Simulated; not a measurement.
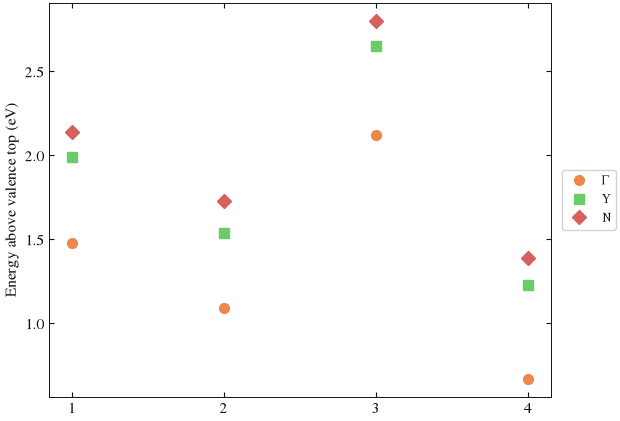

Lowest conduction level at each named k point, counted from the valence-band top at Γ, by several methods on one cell of In3GaP4 (ordered alloy on zincblende lattice), space group Cm (No. 8), 8 atoms in the primitive cell, relaxed with r2SCAN; a = 7.10 Å, b = 7.10 Å, c = 7.10 Å, α = 99.49°, β = 99.49°, γ = 33.52°. All runs are without spin-orbit coupling and carry no moments. In reduced coordinates of the cell that was run, Y is (0.5, 0.5, −1) and N is (0.5, 0, −0.5).

Which column is which method? They are PBE0, r2SCAN, PBE and HSE06.

Answer. 1 is HSE06; 2 is r2SCAN; 3 is PBE0; 4 is PBE.

| method | program | Γ (eV) | Y (eV) | N (eV) |
| --- | --- | --- | --- | --- |
| PBE | unnamed code | 0.67 | 1.23 | 1.39 |
| r2SCAN | unnamed code | 1.09 | 1.54 | 1.73 |
| HSE06 | unnamed code | 1.48 | 1.99 | 2.14 |
| PBE0 | unnamed code | 2.12 | 2.65 | 2.80 |

Does HSE06 shift these levels rigidly from PBE?

Answer. The shifts are +0.81 eV at Γ, +0.76 eV at Y and +0.75 eV at N, and at points that aren't plotted +0.79 eV (Z), +0.79 eV (M), +0.77 eV (L) and +0.68 eV (I): over the named points that both runs hold, a spread of 0.13 eV on a mean of 0.76 eV, so one shift describes them only roughly.

Settings. PBE: built-in PAW set, 6×6×4 k mesh, 420 eV cutoff, Fermi-Dirac smearing of 0.02 eV. r2SCAN: built-in PAW set, 6×6×4 k mesh, 500 eV cutoff, fixed occupations. HSE06: built-in PAW set, 4×4×2 k mesh, 420 eV cutoff, fixed occupations. PBE0: built-in PAW set, 4×4×2 k mesh, 420 eV cutoff, fixed occupations.

Spin-orbit coupling is left out, which matters for In. The cell was built by a generator and needn't be a form met in nature. r2SCAN, HSE06 and PBE0: the PAW data sets were made with another functional. LDA, GGA and most meta-GGA functionals understate gaps. HSE06 and PBE0: the k mesh is coarse, so the values aren't converged, least of all with exact exchange. In reduced coordinates of the cell that was run, Z is (0, 0, 0.5), M is (0.5, 0, 0), L is (0.5, 0.5, −0.5) and I is (0.734, 0.266, −0.5).

Wall-clock times with 8 atoms in the input: PBE band structure, 12 s; r2SCAN single point, 16 s; PBE0 single point, 2.1 min; HSE06 single point, 2.1 min. They ran on 4 threads of Intel Xeon Platinum 8488C (Sapphire Rapids). Launch command: `dft run input.yaml --threads 4 --pin off --max-ram 6451MiB --backend cpu --events-out ev --progress --plain --runs-dir out`. This isn't a like-for-like benchmark. The hosts were shared, and the program was a development build.
